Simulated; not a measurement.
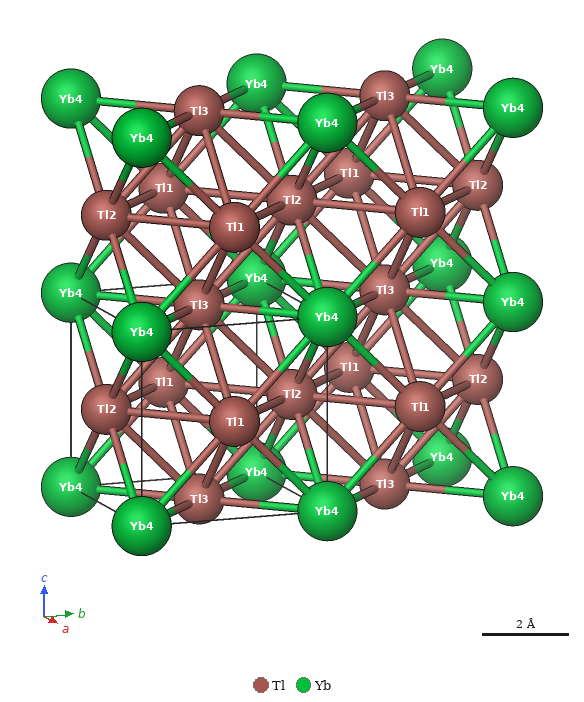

Fig. 1: The input geometry of the first run (ball-and-stick view of the cell of the calculation, repeated 1 × 2 × 2, seen slightly off an axis; atoms are numbered from 1 in the order of the input).

**Mending a single-point calculation on YbTl3**

System: YbTl3 (4 atoms in the cell).
Method of the first run: DFT, r2SCAN, plane waves, norm-conserving potentials, spin-orbit coupling.

The structure is a generated one, with these elements put on the sites of a known structure type; it need not be a known phase. Text and figures count atoms from 1; the logs count them from 0 in places.

### Input, the first run
```yaml
crystal:
  lattice:
    - [4.657568, 0.0, 0.0]
    - [0.0, 4.657568, 0.0]
    - [0.0, 0.0, 4.657568]
  atoms:
    - { symbol: Tl, position: [0.0, 0.5, 0.5] }
    - { symbol: Tl, position: [0.5, 0.0, 0.5] }
    - { symbol: Tl, position: [0.5, 0.5, 0.0] }
    - { symbol: Yb, position: [0.0, 0.0, 0.0] }
  symmetry: { tolerance: 0.0003 }
kpoints:
  mp_grid: { grid: [4, 4, 4], shift: [0, 0, 0] }
magnetization:
  spin_polarized: true
  spin_orbit: true
scf:
  occupations: { method: fermi_dirac, width: 0.0819 }
  max_iter: 50
hamiltonian:
  pseudopotentials: { kind: nc }
  xc: r2scan
basis:
  ecutwfc: 500
output:
  forces: true
  stress: true
  eigenvalues: true
```

Command:
```bash
dft run input.yaml --threads 1 --pin off --max-ram 2560MiB --backend cpu --events-out ev --progress --plain --runs-dir out
```

Hardware: 1 thread of Intel Xeon (Granite Rapids), 128 GiB of memory available, shared host.

### Output (the first run)
```
Error: 2 input errors — fix all and re-run
  1. inconsistent input (magnetization.spin_orbit, magnetization.noncollinear): true requires noncollinear: true — spin–orbit coupling acts on 2-spinor wavefunctions; set both flags
  2. inconsistent input (magnetization.spin_orbit, hamiltonian.pseudopotentials.kind): true requires a fully-relativistic hamiltonian.pseudopotentials.kind (nc_fr or paw_fr), or kind: all_electron without datasets and paw, which then solves Dirac's equation on LAPW. paw_fr resolves this project's PAW files (source: dft) by j as it reads them
```

### What should be changed in this input?

This input holds a deliberate fault: spin-orbit coupling on scalar files (`magnetization` and `hamiltonian.pseudopotentials`). The program refused the input: “2 input errors — fix all and re-run 1. inconsistent input (magnetization.spin_orbit, magnetization.noncollinear): true requires noncollinear: true — spin–orbit coupling acts on 2-spinor wavefunctions; set both flags 2 …”

A run of the same system that converges differs from this input as follows (lines with − go, lines with + come):
```diff
-  spin_polarized: true
-  spin_orbit: true
+  spin_polarized: false
-  max_iter: 50
-  pseudopotentials: { kind: nc }
+  pseudopotentials: { kind: paw }
+  write_density: true
+  write_potential: true
+  elf: true
+  volumetric_format: npy
```

### Output, shortened to warnings, some set-up lines, iterations and results (the second run)
```
Basis set: ecut = 500 eV, 2553 PW (Γ), exchange–correlation on 144×144×144 points (64 copies of the dense FFT grid, shifted against one another)
Symmetry: 48 space group operations
k-points: 10 of 64
Initial density: superposition of atomic densities (neutral atoms: chi_scale 0, normalization atom), corrected by the library's trained network
[...]
SCF iter   1: F=—  HF=-48182.832611 eV  |F-HF|=—  |Δ(HF+E_count)|=         —  Δρ=2.75e-2  dr2=6.97e-1  dr2_τ=3.45e-2  ethr=1.77e-3  ⟨swp⟩=7.1  Hψ=1534  notcnv=0  defer=1
SCF iter   2: F=—  HF=-48185.056706 eV  |F-HF|=—  |Δ(HF+E_count)|=    2.22e0  Δρ=2.49e-1  dr2=6.10e1  dr2_τ=2.54e-2  ethr=1.11e-3  ⟨swp⟩=4.7  Hψ=954  notcnv=0  defer=17  …
SCF iter   3: F=—  HF=-48182.837452 eV  |F-HF|=—  |Δ(HF+E_count)|=    2.22e0  Δρ=2.29e-2  dr2=4.84e-1  dr2_τ=4.71e-3  ethr=1.11e-3  ⟨swp⟩=3.8  Hψ=1044  notcnv=0  defer=1
SCF iter   4: F=—  HF=-48182.783296 eV  |F-HF|=—  |Δ(HF+E_count)|=   5.42e-2  Δρ=7.29e-3  dr2=5.27e-2  dr2_τ=4.41e-4  ethr=7.68e-4  ⟨swp⟩=1.8  Hψ=490  notcnv=0  defer=3
SCF iter   5: F=—  HF=-48182.780875 eV  |F-HF|=—  |Δ(HF+E_count)|=   2.42e-3  Δρ=7.95e-3  dr2=6.14e-2  dr2_τ=1.93e-4  ethr=8.36e-5  ⟨swp⟩=2.0  Hψ=444  notcnv=0  defer=5
[... 6 lines ...]
SCF iter  12: F=—  HF=-48182.775208 eV  |F-HF|=—  |Δ(HF+E_count)|=   4.20e-6  Δρ=3.07e-5  dr2=7.71e-7  dr2_τ=1.80e-8  ethr=4.22e-8  ⟨swp⟩=2.0  Hψ=586  notcnv=0  defer=8
SCF iter  13: F=—  HF=-48182.775207 eV  |F-HF|=—  |Δ(HF+E_count)|=   6.41e-7  Δρ=4.16e-5  dr2=1.47e-6  dr2_τ=6.41e-9  ethr=1.22e-9  ⟨swp⟩=2.2  Hψ=703  notcnv=0  defer=8
SCF iter  14: F=—  HF=-48182.775207 eV  |F-HF|=—  |Δ(HF+E_count)|=   1.98e-7  Δρ=2.97e-6  dr2=6.09e-9  dr2_τ=5.43e-10  ethr=1.59e-10  ⟨swp⟩=11.7  Hψ=3205  notcnv=0
SCF iter  15: F=-48182.775207 eV  HF=-48182.775207 eV  |F-HF|=1.51e-9  |Δ(HF+E_count)|=   2.41e-8  Δρ=1.72e-6  dr2=3.12e-9  dr2_τ=1.56e-11  ethr=9.67e-12  ⟨swp⟩=8.0  Hψ=2415  …
SCF 1 converged in 15 iterations: F = -48182.775207 eV  dr2 = 3.12e-9
SCF converged after 15 iterations
Free energy (F): -48182.775207 eV
Harris-Foulkes:  -48182.775207 eV  (|F-HF|=1.51e-9)
Internal energy: -48182.666576 eV  (E = F + TS)
E sigma→0 (E₀):  -48182.720892 eV
Entropy (-TS):   -0.108631 eV (-27.158 meV/atom)
Fermi energy:    12.910241 eV
--- Per-component energies (eV) ---
  E_band       = 147.821639
  E_kinetic    = 1367.970067
  E_local      = -8538.539637  (includes V_loc(G=0)·N_el)
  E_nonlocal   = 1491.534530
  E_hartree    = 3600.486298
  E_xc         = -818.370779
  E_vxc        = -703.061439  (∫ρ·V_xc dr)
  E_paw        = -37940.901899  (= ΣΔE_a)
  E_vpaw       = -721.756329  (= ΣTr[D̂ρ^β])
  E_aug_tail   = 0.000058  (compensation charges beyond the density's cutoff)
  E_vtau       = 50.706961  (kinetic-family band-sum trace: ∫τ·v_τ [+ j·A + Jᵃ·Aᵃ] dr)
  E_ewald      = -7348.813704
  E_core_change = 3.968489  (= ΣΔE_core)
  E_smearing   = -0.108631  (= −TS)
  E_closure    = 0.000000  (closes the sum)
  Σ components = -48182.775207   (vs F -48182.775207, Δ=0.00e0)
--- Forces (eV/Å), atoms counted from 1 ---
  atom   1  Tl     0.00000000    -0.00000000     0.00000000
  atom   2  Tl     0.00000000    -0.00000000     0.00000000
  atom   3  Tl     0.00000000    -0.00000000     0.00000000
  atom   4  Yb    -0.00000000     0.00000000     0.00000000
  max |Σ_I F_I| component: 8.87e-29 eV/Å
--- Stress (GPa, compression-positive) ---
        3.361078       0.000000       0.000000
        0.000000       3.361078       0.000000
        0.000000       0.000000       3.361078
  P = ⅓ Tr σ = 3.3611 GPa (33.611 kbar)
```

### The two runs side by side

```tsv
quantity	the first run	the second run
outcome	refused	converged
free energy per atom (eV)	–	−12045.6938
pressure (GPa)	–	3.36
volume per atom (Å³)	–	25.26
largest force (eV/Å)	–	0.000
SCF iterations	–	15
irreducible k-points	–	10
plane waves at Γ	–	2553
```

Notes on the second run: Spin–orbit coupling is left out, which matters for Tl.
